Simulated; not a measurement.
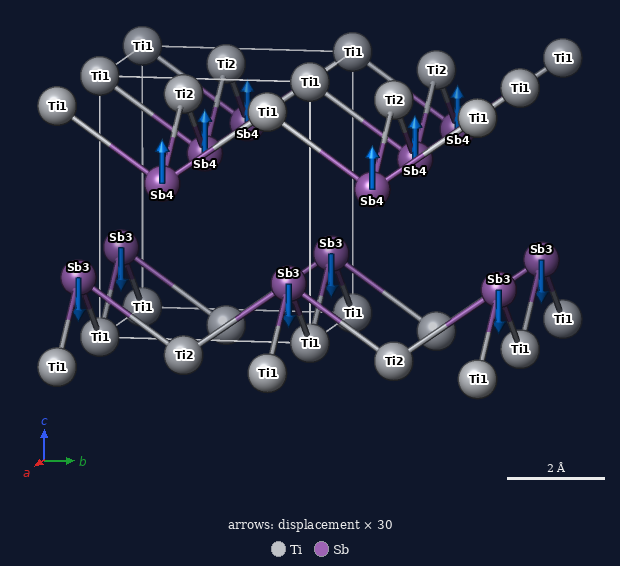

This is a relaxation of solid TiSb (built on the antiPbO type). The starting structure is drawn; blue arrows show the displacements (the part carried along by the change of the cell is left out), magnified 30 times.

A ball-and-stick model of the cell of the calculation, repeated 2 × 2 × 1 with one cell outlined, seen slightly off an axis.

Case: volume × 1.020.

Level of theory: DFT PBEsol, scalar-relativistic, plane waves, PAW.

The input:
```yaml
crystal:
  lattice:
    - [4.4654809789, 0.0, 0.0]
    - [0.0, 4.4654809789, 0.0]
    - [0.0, 0.0, 5.4944975047]
  atoms:
    - { symbol: Ti, position: [0.0, 0.0, 0.0] }
    - { symbol: Ti, position: [0.5, 0.5, 0.0] }
    - { symbol: Sb, position: [0.5, 0.0, 0.2850670642] }
    - { symbol: Sb, position: [0.0, 0.5, 0.7149329358] }
basis:
  ecutwfc: 420
  ecutrho_ratio: 4
kpoints:
  mp_grid: { grid: [8, 8, 6] }
hamiltonian:
  xc: pbesol
scf:
  occupations: { method: gaussian, width: 0.05 }
output:
  forces: true
  stress: true
  eigenvalues: true
relax:
  f_tol: 0.01
  max_steps: 40
  cell: { stress_tol: 0.1, fix: [volume] }
```

Q: Atoms of which element are displaced furthest, and by how much?

A: Antimony: up to 0.032 Å, against 0.000 Å for titanium.

Q: What did the optimiser do to the structure, and how much energy did it gain?

A: The largest moves relative to the cell, 0.032 Å, are those of Sb3 and Sb4. Sb3 goes along −c. Ti stays in place. The drawn cell changes at constant volume: a = b 4.465 → 4.458 Å (−0.2 %), c 5.494 → 5.514 Å (+0.4 %). Near-neighbour distances that change, for instance: Ti1–Sb3 2.727 → 2.709 Å, Ti1–Ti2 3.158 → 3.152 Å. The space group stays P4/nmm (No. 129). Over 1 accepted move (3 points after the start) the energy falls by 1.8 meV per atom. The largest force component goes from 0.21 to 0.0074 eV/Å. Pressure: −1.35 GPa at the start and −0.36 GPa at the end. The line search rejected the trial step at point 1 of the run, counted from 0. At 1 point the geometry stayed and the basis and grid were re-selected for the new cell (energy shift of less than 0.05 meV per atom at most each time).

Cost: the PBEsol fixed-volume relaxation behind this (4 atoms in its input) took 16 s (wall time) on 4 threads (processor not recorded). The program was a development build.
